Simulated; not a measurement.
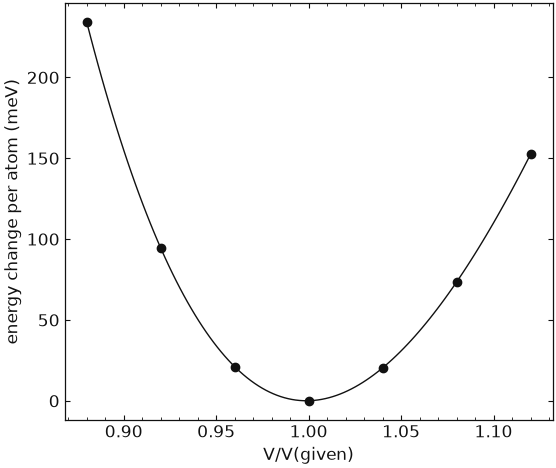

The figure shows the energy change per atom against V/V(given) for Ru, space group P6/mmm (No. 191).

The given structure:
```yaml
crystal:
  lattice:
    - [4.26967, 0.00000, 0.00000]
    - [-2.13484, 3.69765, 0.00000]
    - [0.00000, 0.00000, 2.68319]
  atoms:
    - { symbol: Ru, position: [0.00000, 0.00000, 0.00000] }
    - { symbol: Ru, position: [0.33333, 0.66667, 0.50000] }
    - { symbol: Ru, position: [0.66667, 0.33333, 0.50000] }
```

Computed with an electronic-structure code: plane-wave DFT, scalar-relativistic PAW made under PBE with cores redone for the functional, no dispersion; the given relaxed cell is scaled uniformly, energy at zero smearing counts from the unscaled cell, pressure at the given Fermi-Dirac smearing is positive in compression. Level: PBE, no spin polarisation.

- wave cutoff: 420 eV
- smearing width: 0.1 eV
- k mesh: 10×10×13

V(given) is 14.12 Å³/atom.

From this curve and the settings, what does the calculation give for the pressure at the same points?

The pressure falls from 50.78 GPa at V/V(given) 0.88 to −25.06 GPa at 1.12, and changes sign near 1.00.

```json
{"V/V(given)": "0.88", "pressure (GPa)": "50.78"}
{"V/V(given)": "0.92", "pressure (GPa)": "29.80"}
{"V/V(given)": "0.96", "pressure (GPa)": "13.18"}
{"V/V(given)": "1.00", "pressure (GPa)": "0.00"}
{"V/V(given)": "1.04", "pressure (GPa)": "-10.42"}
{"V/V(given)": "1.08", "pressure (GPa)": "-18.63"}
{"V/V(given)": "1.12", "pressure (GPa)": "-25.06"}
```

Time and hardware: 7 timed runs behind this (PBE equation of state; inputs of 3 atoms) needed 6.1 to 12 s of wall time each (median 8.2 s), on one thread of Intel Xeon Platinum 8259CL (Skylake/Cascade Lake). Launch command: `dft run input.yaml --threads 1 --pin off --max-ram 3584MiB --backend cpu --events-out ev --progress --plain --runs-dir out`. The hosts were shared, so the times are rough. The program was a development build.
